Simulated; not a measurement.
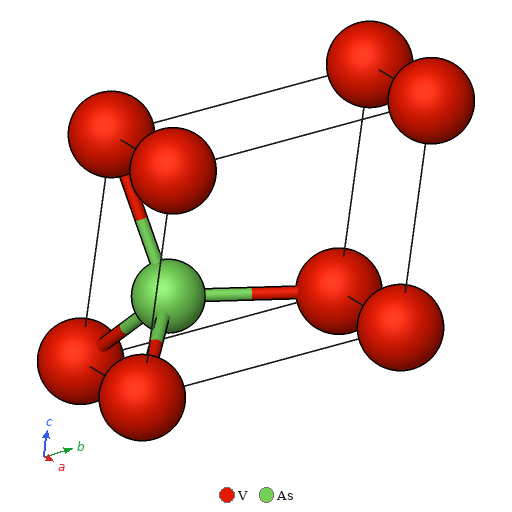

System: VAs, space group F-43m (No. 216) (cell built by us, not taken from a database). The picture shows the cell.

The given structure:
```xyz
2
Lattice="0.0000 2.8389 2.8389 2.8389 0.0000 2.8389 2.8389 2.8389 0.0000" Properties=species:S:1:pos:R:3 pbc="T T T"
V     0.0000    0.0000    0.0000
As    1.4194    1.4194    1.4194
```

Input of one of the runs behind the figure:
```
crystal:
  lattice:
    - [0.0, 2.838873908, 2.838873908]
    - [2.838873908, 0.0, 2.838873908]
    - [2.838873908, 2.838873908, 0.0]
  atoms:
    - { symbol: V, position: [0.0, 0.0, 0.0], spin: 2.0 }
    - { symbol: As, position: [0.25, 0.25, 0.25] }
basis:
  ecutwfc: 420
kpoints:
  mp_grid: { grid: [12, 12, 12] }
hamiltonian:
  xc: pbe
scf:
  occupations: { method: gaussian, width: 0.01 }
  lower_state_search: "off"
output:
  forces: true
  stress: true
  eigenvalues: true
  populations: true
magnetization:
  spin_polarized: true
relax:
  adjacent_minimum: "off"
  f_tol: 0.01
  max_steps: 60
  cell: { stress_tol: 0.05 }
```

Launched with:
```bash
dft run input.yaml --threads 1 --pin off --max-ram 3072MiB --backend cpu --events-out ev --progress --plain --runs-dir out
```

Calculation: several magnetic starts of one crystal ranked with cell and atoms relaxed in each order, signs over the magnetic atoms (u up, d down); plane-wave DFT of a periodic cell. Level: PBE.

| setting | value |
| --- | --- |
| cell charge | 0 e |
| exact exchange fraction | 0 |
| potentials | PAW default |
| wave cutoff | 420 eV |
| k mesh | 12x12x12 |
| occupation rule | Gaussian |
| occupation width | 0.01 eV |

Describe the result: the energy above the lowest of each magnetic start. The cases: non-magnetic; ferromagnetic.

Among these starts the lowest is ferromagnetic; non-magnetic is 177 meV/atom higher.

```
magnetic start  energy above the lowest (meV/atom)  largest site moment (μB)    final order
  non-magnetic                                 177                     0.000   non-magnetic
 ferromagnetic                                   0                     1.803  ferromagnetic
```

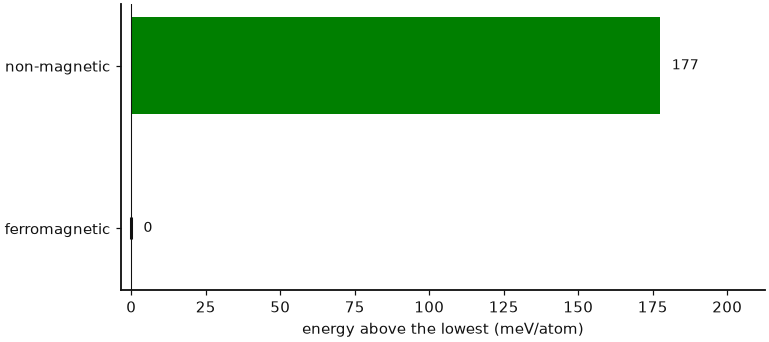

Cost: of two timed runs behind this (PBE cell relaxation; inputs of 2 atoms), the shorter needed 30 s of wall time and the longer 51 s, on one thread of Intel Xeon at 2.3 GHz. The hosts were shared, and the program was a development build.
